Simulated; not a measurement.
## Energy of Sb along an even scaling of the cell

System: Sb (P6₃/mmc, 4 atoms in the cell).
Method: DFT, LDA (PW92), plane waves (420 eV) with PAW, scalar-relativistic, no spin polarisation.

The 5 runs differ only in the geometry, by an even scaling of the cell at fixed fractional positions.

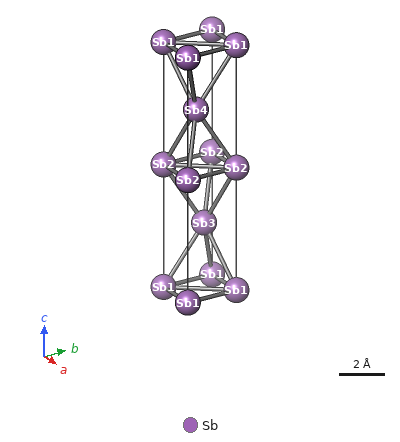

Figure 1. The structure of run 3 (ball-and-stick view of the cell of the calculation, seen slightly off an axis; atoms are numbered from 1 in the order of the input).

**Input of run 3**
```yaml
crystal:
  lattice:
    - [3.3146815311, 0.0, 0.0]
    - [-1.6573407655, 2.8705984114, 0.0]
    - [0.0, 0.0, 11.2239992696]
  atoms:
    - { symbol: Sb, position: [1.0, 1.0, 1.0] }
    - { symbol: Sb, position: [1.0, 1.0, 0.5] }
    - { symbol: Sb, position: [0.3333333333, 0.6666666667, 0.25] }
    - { symbol: Sb, position: [0.6666666667, 0.3333333333, 0.75] }
hamiltonian:
  xc: lda
  pseudopotentials:
    kind: paw
    paw:
      Sb: "pseudopotentials/Sb.paw"
basis:
  ecutwfc: 420
  fft_grid_basis: typed
kpoints:
  mp_grid: { grid: [13, 13, 4], shift: [0, 0, 0] }
magnetization:
  spin_polarized: false
scf:
  occupations: { method: fermi_dirac, width: 0.1 }
  lower_state_search: "off"
output:
  stress: true
```

Command:
```bash
dft run input.yaml --threads 2 --pin off --max-ram 5120MiB --backend cpu --events-out ev --progress --plain --runs-dir out
```

Run 2 differs from it as follows:
```diff
-    - [3.3146815311, 0.0, 0.0]
-    - [-1.6573407655, 2.8705984114, 0.0]
-    - [0.0, 0.0, 11.2239992696]
+    - [3.227412225, 0.0, 0.0]
+    - [-1.6137061125, 2.7950209754, 0.0]
+    - [0.0, 0.0, 10.9284925616]
```

**Results, with one run withheld**

```csv
run,volume per atom (Å³),"free energy per atom, from the lowest run given (meV)",pressure (GPa)
1,22.592,100.61,12.31
2,24.646,?,?
3,26.699,0.00,−2.34
4,27.726,21.77,−4.38
5,28.753,55.33,−6.03
```

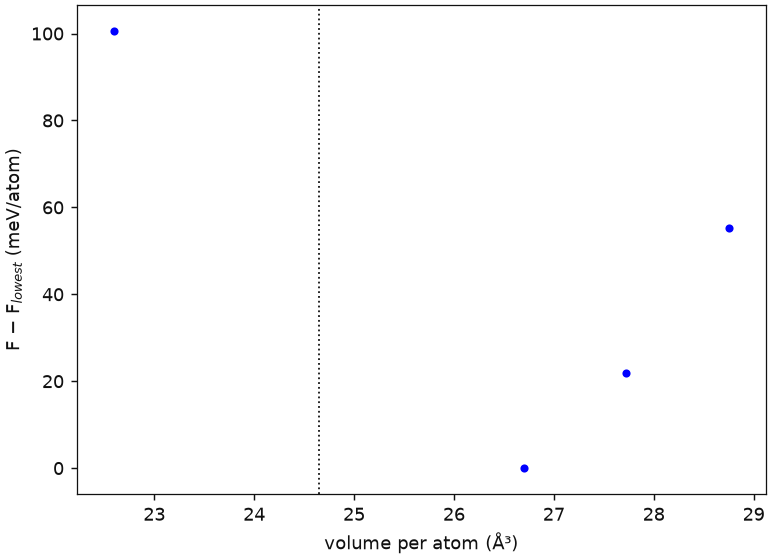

Figure 2. Free energy per atom of the runs given; the dotted line marks run 2.

What should run 2 give?

A quadratic polynomial in V^(−2/3) (the Birch–Murnaghan form), fitted to the 4 runs given, misses them by at most 0.16 meV per atom. With x = V^(−2/3) − 0.11320 Å⁻², it reads F = −4.7384 − 2643.6 x + 9.6167e+05 x² (meV per atom). At run 2 it gives 5.25 meV per atom, and the run itself gives 4.15. The slope of the fit gives a pressure −dF/dV of 3.45 GPa there, and the run prints 3.40 GPa. The fit has its minimum at 25.785 Å³ per atom, where V d²F/dV² gives 69.7 GPa. Cell shape and fractional positions are held, so this is the stiffness under even scaling; the relaxed bulk modulus wasn't computed.

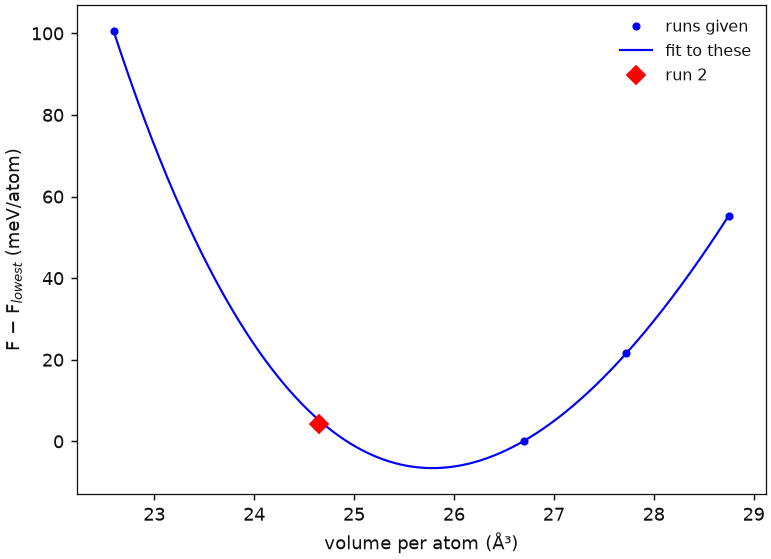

Figure 3. The fit and the withheld run.

**Output, shortened to warnings, some set-up lines, iterations and results (run 2)**
```
Warning: [file] the record states the generating functional pbe (its physics header spells it `PBE`), which answers neither for hamiltonian.xc's functional nor for the lda family's — results may be inconsistent (PPs are generated against a specific XC)
Basis set: ecut = 420 eV, 1957 PW (Γ)
Symmetry: 24 space group operations
k-points: 63 of 676
Initial density: superposition of atomic densities (neutral atoms: chi_scale 0, normalization atom), corrected by the library's trained network
[...]
SCF iter   1: F=—  HF=-25342.244913 eV  |F-HF|=—  |Δ(HF+E_count)|=         —  Δρ=7.28e-3  dr2=2.17e-2  ethr=1.77e-3  ⟨swp⟩=7.2  Hψ=9318  notcnv=0
SCF iter   2: F=—  HF=-25342.235736 eV  |F-HF|=—  |Δ(HF+E_count)|=   9.18e-3  Δρ=4.04e-3  dr2=7.30e-3  ethr=3.62e-5  ⟨swp⟩=1.3  Hψ=3052  notcnv=0
SCF iter   3: F=—  HF=-25342.233053 eV  |F-HF|=—  |Δ(HF+E_count)|=   2.68e-3  Δρ=5.07e-4  dr2=3.63e-4  ethr=1.22e-5  ⟨swp⟩=2.1  Hψ=3408  notcnv=0
SCF iter   4: F=—  HF=-25342.232973 eV  |F-HF|=—  |Δ(HF+E_count)|=   7.98e-5  Δρ=3.99e-4  dr2=7.10e-5  ethr=6.05e-7  ⟨swp⟩=2.0  Hψ=4069  notcnv=0
SCF iter   5: F=—  HF=-25342.232906 eV  |F-HF|=—  |Δ(HF+E_count)|=   6.75e-5  Δρ=4.44e-5  dr2=2.84e-6  ethr=1.18e-7  ⟨swp⟩=2.0  Hψ=4064  notcnv=0
SCF iter   6: F=—  HF=-25342.232905 eV  |F-HF|=—  |Δ(HF+E_count)|=   4.76e-8  Δρ=2.12e-5  dr2=6.42e-7  ethr=4.73e-9  ⟨swp⟩=1.0  Hψ=2183  notcnv=0
SCF iter   7: F=-25342.232905 eV  HF=-25342.232905 eV  |F-HF|=6.58e-9  |Δ(HF+E_count)|=   2.22e-7  Δρ=3.00e-6  dr2=1.10e-8  ethr=1.67e-10  ⟨swp⟩=3.0  Hψ=9088  notcnv=0
SCF 1 converged in 7 iterations: F = -25342.232905 eV  dr2 = 1.10e-8
SCF converged after 7 iterations
Free energy (F): -25342.232905 eV
Harris-Foulkes:  -25342.232905 eV  (|F-HF|=6.58e-9)
Internal energy: -25342.148549 eV  (E = F + TS)
E sigma→0 (E₀):  -25342.190727 eV
Entropy (-TS):   -0.084356 eV (-21.089 meV/atom)
Fermi energy:    12.848830 eV
--- Per-component energies (eV) ---
  E_band       = -509.259929
  E_kinetic    = 838.409123
  E_local      = -5473.643018  (includes V_loc(G=0)·N_el)
  E_nonlocal   = 1463.398510
  E_hartree    = 2516.024262
  E_xc         = -555.643479
  E_vxc        = -394.576493  (∫ρ·V_xc dr)
  E_paw        = -17703.043408  (= ΣΔE_a)
  E_vpaw       = -1974.892267  (= ΣTr[D̂ρ^β])
  E_aug_tail   = -0.000008  (compensation charges beyond the density's cutoff)
  E_ewald      = -6429.885827
  E_core_change = 2.235294  (= ΣΔE_core)
  E_smearing   = -0.084356  (= −TS)
  E_closure    = -0.000000  (closes the sum)
  Σ components = -25342.232905   (vs F -25342.232905, Δ=0.00e0)
--- Stress (GPa, compression-positive) ---
        3.658106       0.000000       0.000000
        0.000000       3.658106       0.000000
        0.000000       0.000000       2.885072
  P = ⅓ Tr σ = 3.4004 GPa (34.004 kbar)
```

The program warns: the PAW datasets were made with another functional.

Run times: 5 timed runs behind this (inputs of 4 atoms) took 4.5 to 6.1 s of wall time each (median 5.5 s), on 2 threads of Arm Neoverse V1. The hosts were shared, and the program was a development build.
